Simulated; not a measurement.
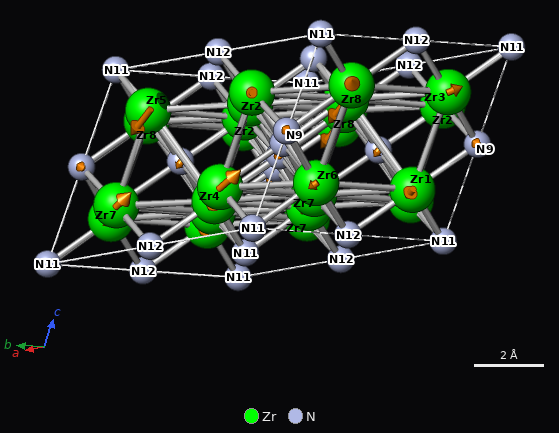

This is a relaxation of a crystal of Zr8N5 (a generated structure, set up in P1) (coarse preliminary run). The starting structure is drawn faded, the final one solid; orange arrows show the displacements (the part carried along by the change of the cell is left out), magnified 10 times.

A ball-and-stick model of the larger cell on standard axes (2 times the calculation's cell), seen from a free direction.

Case: 3 of 8 N atoms taken out at random.

Method: DFT PBE, scalar-relativistic, plane waves, PAW. Set-up: plane-wave cutoff 420 eV; k-point mesh 3 × 3 × 3; occupations gaussian; smearing width 0.1 eV; no spin polarisation; cell and atoms relaxed; force threshold 0.04 eV/Å; at most 50 steps.

**Atoms of which element are displaced furthest, and by how much?**

Zirconium: up to 0.12 Å, against 0.03 Å for nitrogen.

**What did the optimiser do to the structure, and how much energy did it gain?**

After 4 accepted moves (6 points after the start) the energy has fallen by 31.1 meV per atom. Largest force component: 1.2 eV/Å at the start, 0.0057 eV/Å at the end. Pressure: −1.04 GPa at the start and 0.02 GPa at the end. The line search rejected the trial step at point 1 of the run, counted from 0. At 1 point the geometry stayed and the basis and grid were re-selected for the new cell (energy shift of 0.2 meV per atom at most each time). A Zr atom moves most relative to the cell: 0.12 Å along [1 0 −3]. By element the largest moves are Zr 0.12 Å, N 0.03 Å. The volume changes by +0.6 %, with a 11.255 → 11.241 Å (−0.1 %), b 6.498 → 6.524 Å (+0.4 %), c 6.498 → 6.499 Å (0.0 %), β 125.3° → 125.0°. Some distances before and after: Zr–Zr 3.193 → 3.377 Å, Zr–Zr 3.305 → 3.122 Å, Zr–Zr 3.233 → 3.377 Å, Zr–Zr 3.265 → 3.122 Å. Bond angles that change, for instance: Zr–N–Zr 88.4° → 92.5°, Zr–N–Zr 90.6° → 87.5°, Zr–N–Zr 88.7° → 91.8°. The space group (tolerance 0.01 Å) goes from P1 (No. 1) to R-3m (No. 166). Cost: 40 s on 4 threads of Arm Neoverse V2, with other jobs on the host, peak memory 0.68 GiB.
